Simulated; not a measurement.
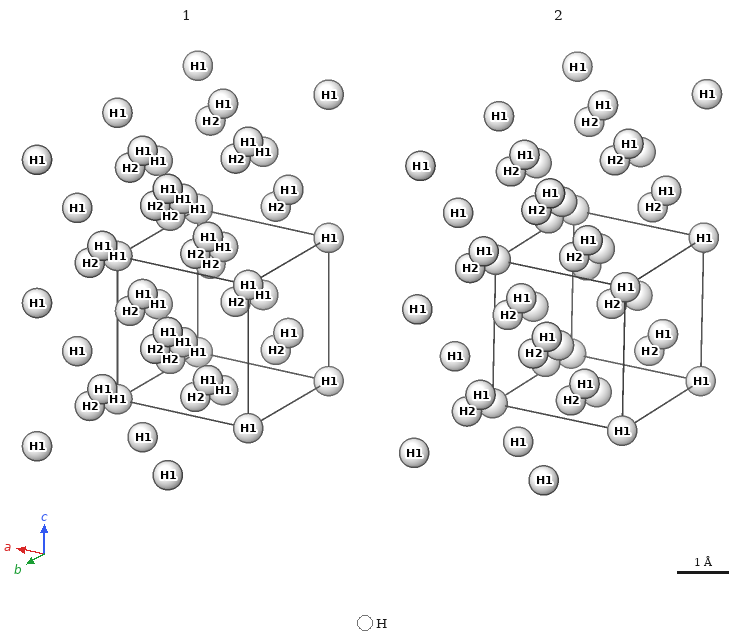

Two geometries of a crystal of H (a generated structure, set up in Fd-3m): one is the relaxed structure, the other was perturbed away from it. The picture is a ball-and-stick view of the conventional cell (4 times the calculation's cell), repeated 1 × 2 × 2 with one cell outlined, seen from a free direction. Lengths and directions refer to the drawn axes.

Computed with an electronic-structure code, DFT, PBE, PAW with the program's default frozen-core files, scalar-relativistic. (plane-wave cutoff 420 eV; k-point mesh 14 × 14 × 14; occupations fermi dirac; smearing width 0.05 eV; no spin polarisation)

**Which one is perturbed?**

Structure 2 is the perturbed one. The cell is strained by −3.0 % along [1 1 1] and +1.5 % across it (volume −0.1 %), the atoms keeping their fractional coordinates. No relaxation follows. The space group (tolerance 0.01 Å) goes from Fd-3m (No. 227) to R-3m (No. 166). Energy change: +1.0 meV per atom. Pressure: 0.0 GPa before, 0.3 GPa after. The principal stresses (compression positive) are 2.5 GPa along [1 1 1] and −0.8 GPa across it. The largest forces, 0.34 eV/Å, act on H1 and H2; on H1 it points along [1 1 1].

Of two timed runs behind this (inputs of 2 atoms), the shorter took 0.59 s of wall time and the longer 4 s, on one thread (processor not recorded). The program was a development build.
